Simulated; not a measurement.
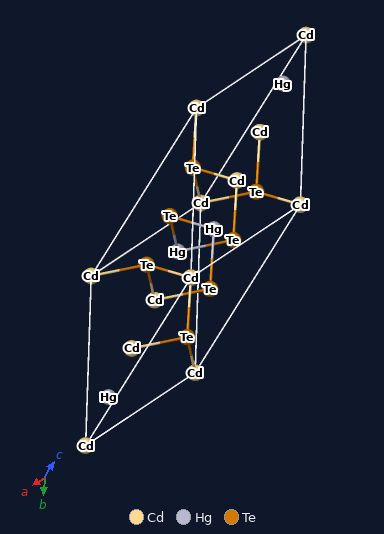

A ball-and-stick rendering, viewed slightly off an axis. The parallelepiped is the simulation cell.

The input file of the run:
```yaml
crystal:
  lattice:
    - [-2.3465823, 2.3465823, 16.566259]
    - [2.3465823, -2.3465823, 16.566259]
    - [2.3465823, 2.3465823, -16.566259]
  atoms:
    - { symbol: Cd, position: [0.599612, 0.599612, 0.0] }
    - { symbol: Cd, position: [0.400388, 0.400388, 0.0] }
    - { symbol: Cd, position: [0.0, 0.0, 0.0] }
    - { symbol: Hg, position: [0.199757, 0.199757, 0.0] }
    - { symbol: Hg, position: [0.800243, 0.800243, 0.0] }
    - { symbol: Te, position: [0.149341, 0.649341, 0.5] }
    - { symbol: Te, position: [0.75, 0.25, 0.5] }
    - { symbol: Te, position: [0.350659, 0.850659, 0.5] }
    - { symbol: Te, position: [0.950205, 0.450205, 0.5] }
    - { symbol: Te, position: [0.549795, 0.049795, 0.5] }
basis:
  ecutwfc: 420
kpoints:
  mp_grid: { grid: [12, 12, 12] }
  band_path:
    path:
      - [[0.0, 0.0, 0.0], [0.0, 0.0, 0.5], [0.25, 0.25, 0.25], [0.0, 0.5, 0.0], [0.0, 0.0, 0.0], [0.5, 0.5, -0.5], [0.25501606, 0.74498394, -0.25501606]]
      - [[-0.25501606, 0.25501606, 0.25501606], [0.0, 0.0, 0.0]]
      - [[0.0, 0.0, 0.5], [-0.01003212, 0.01003212, 0.5]]
      - [[0.5, 0.5, -0.01003212], [0.5, 0.5, -0.5]]
    npoints: 14
hamiltonian:
  xc: pbe
scf:
  occupations: { method: gaussian, width: 0.1 }
  n_extra_bands: 25
output:
  forces: true
  stress: true
  eigenvalues: true
  populations: true
  dos: { projected: true, de: 0.02, nscf_kmesh: { grid: [15, 15, 15] } }
  bader: true
  write_density: true
  write_potential: true
  elf: true
  volumetric_format: npy
```
Run as:
```sh
dft run input.yaml --threads 4 --pin off --max-ram 8192MiB --backend cpu --events-out ev --progress --plain --runs-dir out
```

The numbers come from DFT PBE, scalar-relativistic, plane waves, PAW, using 420 eV cutoff, k-point mesh 12×12×12, Gaussian smearing of 0.1 eV, no spin polarisation.

> What Bader charges do the atoms carry?

Cd +0.52 e; Hg +0.14 e; Te -0.52 to -0.13 e.

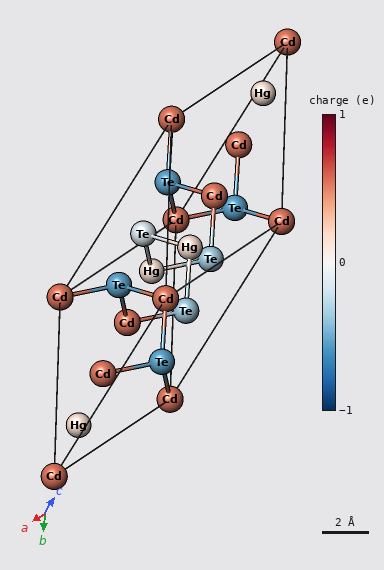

The atoms coloured by those charges.

Starting structure: a structure type filled with these elements by a generator (whether the compound takes this form wasn't checked). Earlier steps of the study, as a rule a relaxation of our own, may have changed the cell and positions, so they can lie some per cent off the listed ones. The program was used for an electronic-structure calculation on it.

Time and hardware: the PBE single point behind this (10 atoms in its input) took 9 min (wall time) on 4 threads of Intel Xeon Platinum 8375C (Ice Lake), with a peak memory of 7.1 GiB. The host was shared, so the time is rough. The program was a development build.
